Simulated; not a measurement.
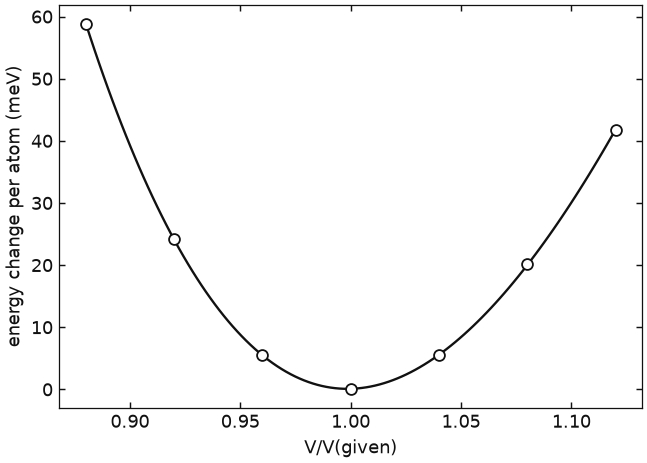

The plot gives the computed energy change per atom against V/V(given).

Method: plane-wave DFT, scalar-relativistic PAW made under PBE with cores redone for the functional, no dispersion; the given relaxed cell is scaled uniformly, energy at zero smearing counts from the unscaled cell, pressure at the given Fermi-Dirac smearing is positive in compression. Level: revPBE, no spin polarisation.

> For which of these solids was it computed?
A. C, Fm-3m (No. 225), 7.4 Å³/atom
B. Fe, P6/mmm (No. 191), 10.6 Å³/atom
C. Be, Fd-3m (No. 227), 15.0 Å³/atom

A, C: energy change per atom from 0.00 meV to 58.86 meV, V0 7.43 Å³/atom, B0 147 GPa. The others give: Fe, energy change per atom from 0 meV to 152 meV, V0 10.56 Å³/atom, B0 264 GPa; Be, energy change per atom from 0.00 meV to 33.64 meV, V0 15.03 Å³/atom, B0 41.7 GPa.

For Fe, limits of the calculation: held non-magnetic: a magnetic state may lie lower.

Time and hardware: 21 timed runs behind this (revPBE equation of state) took 0.45 to 4.9 s of wall time each (median 0.63 s), on 2 threads of Arm Neoverse V2 (where recorded). Some hosts were shared, and the program was a development build.
